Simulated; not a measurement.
System: SnO.

Computed with an electronic-structure code: relaxed lattice of one prototype by several density functionals, zero stress, symmetry kept, spin-unpolarised plane waves.

- prototype: CsCl
- atoms in cell: 2
- periodic directions: 3

Predict the volume per atom by functional. The cases: PBE; HSE06; LDA; r2SCAN; PBEsol.

The least value, 14.197 Å³, is that of LDA, and the largest, 15.352 Å³, that of PBE. In rising order: LDA (14.197), PBEsol (14.626), HSE06 (14.844), r2SCAN (14.945), PBE (15.352), in Å³. The lattice constant a, in Å, is 3.131 for PBE, 3.096 for HSE06, 3.051 for LDA, 3.103 for r2SCAN and 3.081 for PBEsol.

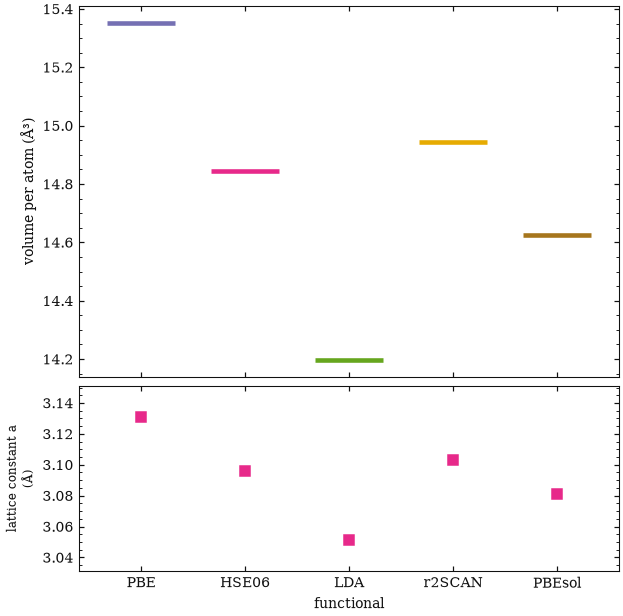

Cost: 5 timed runs behind this (inputs of 2 atoms) needed 5.6 to 65 s of wall time each (median 8.8 s), on 2 threads (processor not recorded). The program was a development build.
